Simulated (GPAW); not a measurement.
# Al (P6/mmm) in GPAW: convergence with plane-wave cutoff (eV)

Aim: find how far plane-wave cutoff (eV) must go before the results for Al settle, at LDA. This setting moves, with any that are tied to it; all else stays.

Program: GPAW 26.7.0. These are calculated values, not measurements. Logs are shortened: lines on timing, memory, paths and dates and some standing lists are left out, and cuts for length are marked. The log counts tension as positive stress, the text compression.

**1. Starting point**

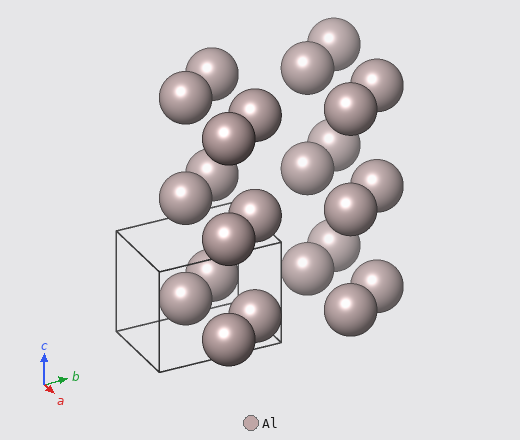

The structure, seen slightly off an axis (aluminium light grey).

The cell was built by a generator and needn't be a form met in nature.

**2. With plane-wave cutoff (eV) 200**

The input, run.py:

```python
from ase.dft.bandgap import bandgap
from ase.io import read, write
from ase.units import GPa
from gpaw import GPAW, PW

atoms = read('POSCAR')

calc = GPAW(mode=PW(200),
            xc='LDA',
            kpts={'size': (5, 5, 7), 'gamma': True},
            occupations={'name': 'fermi-dirac', 'width': 0.05},
            nbands=10,
            convergence={'density': 1e-05, 'energy': 1e-05},
            maxiter=100,
            txt='gpaw.txt')
atoms.calc = calc
energy = atoms.get_potential_energy()
forces = atoms.get_forces()
stress = atoms.get_stress()
calc.write('gs.gpw')
write('result.traj', atoms)
print(f'Energy: {energy:.6f} eV')
print('Forces (eV/A):')
print(forces.round(4))
print('Stress (GPa):', (stress / GPa).round(3))
print('Fermi level:', round(calc.get_fermi_level(), 4), 'eV')
print(f'Gap: {bandgap(calc)[0]:.4f} eV, direct: {bandgap(calc, direct=True)[0]:.4f} eV')
```

The input, POSCAR:

```
Al
1.0
    4.5467296547      0.0000000000      0.0000000000
   -2.2733648274      3.9375833851      0.0000000000
    0.0000000000      0.0000000000      2.7539300000
Al
2
Direct
    0.3333300000      0.6666700000      0.5000000000
    0.6666633333      0.3333366667      0.5000000000
```

Potentials or basis: the program's PAW data sets (release 1.2.1) made for this functional, pw.

Command:

```bash
OMP_NUM_THREADS=1 python run.py
```

gpaw.txt:

```text
__  _  _
 | _ |_)|_||  |
 |__||  | ||/\| - 26.7.0

Input parameters:
  mode=PW(ecut=200.0),
  convergence={'density': 1e-05, 'energy': 1e-05},
  kpts=MonkhorstPack(size=(5, 5, 7), gamma=True),
  maxiter=100,
  nbands=10,
  occupations=Occupations(name='fermi-dirac', width=0.05),
  xc=XC(name='LDA')

Diagonalizing LCAO Hamiltonian
Converting LCAO to pw mode

        Al  Al

Atoms  # Å, Bohr magnetons
|   | symbol |         x |        y |        z |    initial magnetic moments |
|---|--------|-----------|----------|----------|-----------------------------|
| 0 |     Al | -0.000023 | 2.625069 | 1.376965 | ( 0.0000,  0.0000,  0.0000) |
| 1 |     Al |  2.273342 | 1.312541 | 1.376965 | ( 0.0000,  0.0000,  0.0000) |

Unit cell  # Å
| periodic |         x |        y |        z |  lengths |     angles |
|----------|-----------|----------|----------|----------|------------|
|      yes |  4.546730 | 0.000000 | 0.000000 | 4.546730 |  90.000000 |
|      yes | -2.273365 | 3.937583 | 0.000000 | 4.546730 |  90.000000 |
|      yes |  0.000000 | 0.000000 | 2.753930 | 2.753930 | 120.000000 |

Number of symmetries: 4
Symmetry operations  # r_c * U_cc + t_c -> r_c
|   | kind |            matrix            |
|---|------|------------------------------|
| 0 |  E   |  1, 0, 0,  0, 1, 0,  0, 0, 1 |
| 1 |  σ   |  1, 0, 0,  0, 1, 0,  0, 0,-1 |
| 2 |  σ   |  0,-1, 0, -1, 0, 0,  0, 0, 1 |
| 3 |  C2  |  0,-1, 0, -1, 0, 0,  0, 0,-1 |

BZ-sampling:
  Number of BZ points: 175
  Number of IBZ points: 36

  Monkhorst-Pack size: [5, 5, 7]
  Monkhorst-Pack shift: [0, 0, 0]

K-points  # in reciprocal-cell coordinates
|     |                                coordinates |     weight |
|-----|--------------------------------------------|------------|
|   0 | (  0.00000000,   0.00000000,   0.00000000) | 0.00571429 |
|   1 | (  0.00000000,   0.00000000,   0.14285714) | 0.01142857 |
|   2 | (  0.00000000,   0.00000000,   0.28571429) | 0.01142857 |
|   3 | (  0.00000000,   0.00000000,   0.42857143) | 0.01142857 |
|   4 | (  0.20000000,  -0.20000000,   0.00000000) | 0.01142857 |
|   5 | (  0.20000000,  -0.20000000,   0.14285714) | 0.02285714 |
|   6 | (  0.20000000,  -0.20000000,   0.28571429) | 0.02285714 |
|   7 | (  0.20000000,  -0.20000000,   0.42857143) | 0.02285714 |
|   8 | (  0.20000000,   0.00000000,   0.00000000) | 0.02285714 |
|   9 | (  0.20000000,   0.00000000,   0.14285714) | 0.04571429 |
| ... |                                            |            |
|  35 | (  0.40000000,   0.40000000,   0.42857143) | 0.02285714 |

Plane wave coefficients: 324
Cutoff: 200.0 eV

Spin-components: 1 (collinear spins)
Bands:           10
Projectors:      10
Spin-degeneracy: 2
Datatype:        complex128

Parallelization:
  kpt:    1
  domain: 1
  band:   1

Density:
  Valence electrons: 6.0
  Components: 1
  Grid points: [15 15  9]
  Charge: 0.0  # |e|

Potential:
  Grid points: [15 15  9]

species:
  Al:
    name:    Aluminium
    Z:       13.0
    valence: 3
    core:    10
    charge:  0.0  # [|e|]
    compensation charges:
      type: gauss
      rc: 0.34  # [Å]
      lmax: 2
    cutoffs:
      filter: 1.91  # [Å]
      core: 2.36  # [Å]
    projectors
    | kind |    occ | energy [eV] | rcut [Å] |
    |------|--------|-------------|----------|
    |   3s |  2.000 |      -7.830 |    1.085 |
    |   3p |  1.000 |      -2.783 |    1.085 |
    |    s |        |      19.382 |    1.085 |
    |    p |        |      24.428 |    1.085 |
    |    d |        |       0.000 |    1.085 |

    Using partial waves for Al as LCAO basis

Reference energy: -13156.842615  # eV

eigensolver:
  PPCG
  Converge bands: occupied
  niter=2

density mixing:
  MSR1-Mixer
  Pratt-step length: 0.05
  Maximum mixing coefficient: 0.75
  Old densities: 10
  SVD Regularization: 0.005
  Good broyden scale: 1.0
  Trust region scale: 1.0
  Backstep threshold: 4.0
  History deletion threshold: 6.0
  Fourier metric: weight=20.0, sigma=0.015

occupation numbers:
  Fermi-Dirac:
    width: 0.0500  # eV

poisson solver:
  ecut: 1600.0  # eV

xc functional:
  name: None

convergence criteria:
- Maximum integral of absolute [dens]ity change: 1e-05 electrons / valence electron
- Maximum [total energy] change in last 3 cyles: 1e-05 eV / valence electron
- Maximum integral of absolute [eigenst]ate change: 4e-08 eV^2 / valence electron
maximum number of iterations: 100

SCF iterations
|iter     | |      energy | eigst |  dens |
|---------|-|-------------|-------|-------|
|iter:   1| |   -7.252695 | -0.34 |       |
|iter:   2| |   -7.254867 | -2.44 | -0.92 |
|iter:   3| |   -7.244206 | -3.14 | -0.94 |
|iter:   4| |   -7.242624 | -3.79 | -1.52 |
|iter:   5| |   -7.242669 | -5.55 | -2.34 |
|iter:   6| |   -7.242671c| -6.94 | -3.04 |
|iter:   7| |   -7.242671c| -8.57c| -3.95 |
|iter:   8| |   -7.242671c| -8.62c| -4.58 |
|iter:   9| |   -7.242671c| -9.42c| -5.06c|

Converged in 9 steps
Energy contributions relative to reference atoms: (reference = -13156.842615)

Energy contributions:
  Kinetic:           8.940444
  Coulomb:          -6.593415
  Zero:             -0.023477
  External:          0.000000
  Xc:               -9.559555
  Entropy:          -0.013336
  Spinorbit:         0.000000
  ----------------------------
  Free energy:      -7.249339
  Extrapolated:     -7.242671

dipole moment: (-0.000095, 0.000052, -0.000001)  # |e|*Ang

Fermi level: 3.275
Eigenvalues  # (at kpt = [0.000, 0.000, 0.000])
| band index |      eig [eV] | occ [0-2] |
|------------|---------------|-----------|
|          0 |        -5.551 |     2.000 |
|          1 |         2.395 |     2.000 |
|          2 |         2.395 |     2.000 |
|          3 |         2.594 |     2.000 |
|          4 |         5.441 |     0.000 |
|          5 |         5.441 |     0.000 |
|          6 |         8.556 |     0.000 |
|          7 |        12.417 |     0.000 |
|          8 |        13.061 |     0.000 |
|          9 |        18.502 |     0.000 |

No gap
No difference between direct/indirect transitions

Forces  # eV/Ang
|       x |        y |       z |
|---------|----------|---------|
| 0.00000 | -0.00000 | 0.00000 |  # Al   0
| 0.00000 | -0.00000 | 0.00000 |  # Al   1

Stress tensor  # eV/Ang^3
|        x |        y |        z |
|----------|----------|----------|
| 0.006279 | 0.000003 | 0.000000 |
| 0.000003 | 0.006283 | 0.000000 |
| 0.000000 | 0.000000 | 0.020386 |

# Writing to gs.gpw (mode='')
```

Wall time 2.2 s (1 thread of Intel Xeon 6975P-C (Granite Rapids), shared host); peak memory 0.12 GiB.

What came out:

```
Free energy            : -7.2493 eV
Pressure               : -1.8 GPa
Band gap on the k mesh : none (metal or under the smearing width)
```

**3. With plane-wave cutoff (eV) 250**

Edit run.py of step 2 so:

```diff
@@ -7,3 +7,3 @@
 
-calc = GPAW(mode=PW(200),
+calc = GPAW(mode=PW(250),
             xc='LDA',
```

POSCAR is that of step 2.

Potentials or basis: the program's PAW data sets (release 1.2.1) made for this functional, pw.

Command:

```bash
OMP_NUM_THREADS=1 python run.py
```

It took 2.9 s on 1 thread of Intel Xeon 6975P-C (Granite Rapids), shared host; peak memory 0.12 GiB.

Results:

```
Free energy            : -7.2535 eV
Pressure               : -1.8 GPa
Band gap on the k mesh : none (metal or under the smearing width)
```

**4. With plane-wave cutoff (eV) 300**

Edit run.py of step 3 so:

```diff
@@ -7,3 +7,3 @@
 
-calc = GPAW(mode=PW(250),
+calc = GPAW(mode=PW(300),
             xc='LDA',
```

POSCAR is that of step 3.

Command:

```bash
OMP_NUM_THREADS=1 python run.py
```

It took 2.7 s on 1 thread of Intel Xeon 6975P-C (Granite Rapids), shared host; peak memory 0.13 GiB.

Results:

* Free energy: -7.2556 eV
* Pressure: -1.7 GPa
* Band gap on the k mesh: none (metal or under the smearing width)

**5. With plane-wave cutoff (eV) 350**

Edit run.py of step 4 so:

```diff
@@ -7,3 +7,3 @@
 
-calc = GPAW(mode=PW(300),
+calc = GPAW(mode=PW(350),
             xc='LDA',
```

POSCAR is that of step 4.

Command:

```bash
OMP_NUM_THREADS=1 python run.py
```

Wall time 3.2 s (1 thread of Intel Xeon 6975P-C (Granite Rapids), shared host); peak memory 0.13 GiB.

What came out:

* Free energy: -7.2565 eV
* Pressure: -1.7 GPa
* Band gap on the k mesh: none (metal or under the smearing width)

**6. With plane-wave cutoff (eV) 400**

Edit run.py of step 5 so:

```diff
@@ -7,3 +7,3 @@
 
-calc = GPAW(mode=PW(350),
+calc = GPAW(mode=PW(400),
             xc='LDA',
```

POSCAR is that of step 5.

Potentials or basis: the program's PAW data sets (release 1.2.1) made for this functional, pw.

Command:

```bash
OMP_NUM_THREADS=1 python run.py
```

Wall time 3.7 s (1 thread of Intel Xeon 6975P-C (Granite Rapids), shared host); peak memory 0.13 GiB.

What came out:

```yaml
Free_energy: -7.2569 eV
Pressure: -1.7 GPa
Band_gap_on_the_k_mesh: none (metal or under the smearing width)
```

**7. With plane-wave cutoff (eV) 500**

Edit run.py of step 6 so:

```diff
@@ -7,3 +7,3 @@
 
-calc = GPAW(mode=PW(400),
+calc = GPAW(mode=PW(500),
             xc='LDA',
```

POSCAR is that of step 6.

Command:

```bash
OMP_NUM_THREADS=1 python run.py
```

It took 4.3 s on 1 thread of Intel Xeon 6975P-C (Granite Rapids), shared host; peak memory 0.14 GiB.

The run converged. Its results:

- Free energy: -7.2575 eV
- Pressure: -1.7 GPa
- Band gap on the k mesh: none (metal or under the smearing width)

**8. With plane-wave cutoff (eV) 600**

Edit run.py of step 7 so:

```diff
@@ -7,3 +7,3 @@
 
-calc = GPAW(mode=PW(500),
+calc = GPAW(mode=PW(600),
             xc='LDA',
```

POSCAR is that of step 7.

Command:

```bash
OMP_NUM_THREADS=1 python run.py
```

It took 5.5 s on 1 thread of Intel Xeon 6975P-C (Granite Rapids), shared host; peak memory 0.15 GiB.

Results (log left out):

| Item | Value |
| --- | --- |
| Free energy | -7.2579 eV |
| Pressure | -1.7 GPa |
| Band gap on the k mesh | none (metal or under the smearing width) |

**9. With plane-wave cutoff (eV) 800**

Edit run.py of step 8 so:

```diff
@@ -7,3 +7,3 @@
 
-calc = GPAW(mode=PW(600),
+calc = GPAW(mode=PW(800),
             xc='LDA',
```

POSCAR is that of step 8.

Potentials or basis: the program's PAW data sets (release 1.2.1) made for this functional, pw.

Command:

```bash
OMP_NUM_THREADS=1 python run.py
```

It took 7.4 s on 1 thread of Intel Xeon 6975P-C (Granite Rapids), shared host; peak memory 0.17 GiB.

The run converged. Its results:

| Property | Result |
| --- | --- |
| Free energy | -7.2582 eV |
| Pressure | -1.7 GPa |
| Band gap on the k mesh | none (metal or under the smearing width) |

**10. With plane-wave cutoff (eV) 1000**

Edit run.py of step 9 so:

```diff
@@ -7,3 +7,3 @@
 
-calc = GPAW(mode=PW(800),
+calc = GPAW(mode=PW(1000),
             xc='LDA',
```

POSCAR is that of step 9.

Command:

```bash
OMP_NUM_THREADS=1 python run.py
```

Wall time 11 s (1 thread of Intel Xeon 6975P-C (Granite Rapids), shared host); peak memory 0.19 GiB.

It converged, with:

| Property | Result |
| --- | --- |
| Free energy | -7.2583 eV |
| Pressure | -1.7 GPa |
| Band gap on the k mesh | none (metal or under the smearing width) |

**11. The series at a glance**

```csv
plane-wave cutoff (eV),"energy less the tightest run, at zero smearing (meV/atom)",SCF cycles,CPU time (s),peak memory (GiB)
200,4.48,9,2.2,0.12
250,2.39,9,2.8,0.12
300,1.35,9,2.7,0.13
350,0.91,9,3.1,0.13
400,0.70,9,3.5,0.13
500,0.39,9,4.2,0.14
600,0.22,9,5.2,0.15
800,0.05,9,7.3,0.17
1000,0.00,9,11,0.19
```

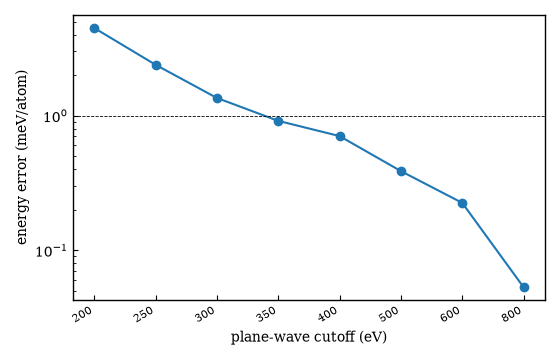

Size of the energy error against the tightest run, which is left out; errors under 0.01 meV/atom are drawn at 0.01, and the dashed line marks 1 meV/atom.

Against the tightest run, the energy stays within 1 meV/atom from 350 on. The tightest run that finished is the yardstick and may itself not be fully converged.
